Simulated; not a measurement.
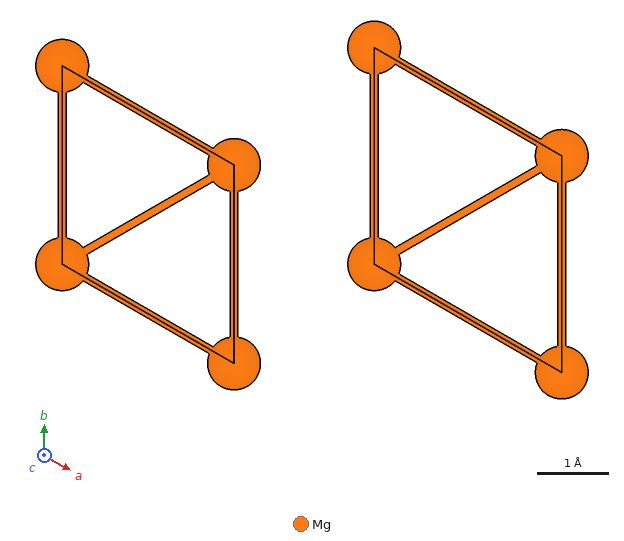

Two geometries of crystalline Mg (a generated structure, set up in P6/mmm) (coarse preliminary run), drawn at one scale. One is the start of a relaxation, the other its converged end. Style: ball-and-stick. Shown: the cell of the calculation, along the c axis.

Computed with DFT PBE, scalar-relativistic, plane waves, PAW. Settings: plane-wave cutoff 420 eV; k-point mesh 6 × 6 × 4; occupations gaussian; smearing width 0.1 eV; no spin polarisation; cell and atoms relaxed; force threshold 0.04 eV/Å; at most 70 steps.

> Which of the two is the end point?

The right one is the relaxed one. After 3 accepted moves (4 points after the start) the energy has fallen by 423 meV per atom. Largest force component: 1.8 eV/Å at the start, 0.005 eV/Å at the end. The pressure goes from 11.84 to 0.02 GPa. The SCF was repeated once at an unchanged geometry on a basis and grid sized afresh for the cell, which shifted the energy by 0.3 meV per atom at most. The largest moves relative to the cell, 0.37 Å, are those of Mg atoms. The volume changes by +12.6 %, with a = b 2.817 → 3.075 Å (+9.2 %), c 6.690 → 6.321 Å (−5.5 %). Near-neighbour distances that change, for instance: Mg–Mg 4.139 → 3.164 Å, Mg–Mg 2.552 → 3.157 Å, Mg–Mg 2.817 → 3.075 Å. The space group stays P6/mmm (No. 191). The run took 3.8 s on 1 thread of Arm Neoverse V2, on a shared host, peak memory 0.28 GiB.

Limits of the set-up: the k-point mesh may be coarse for a cell with partly filled bands.
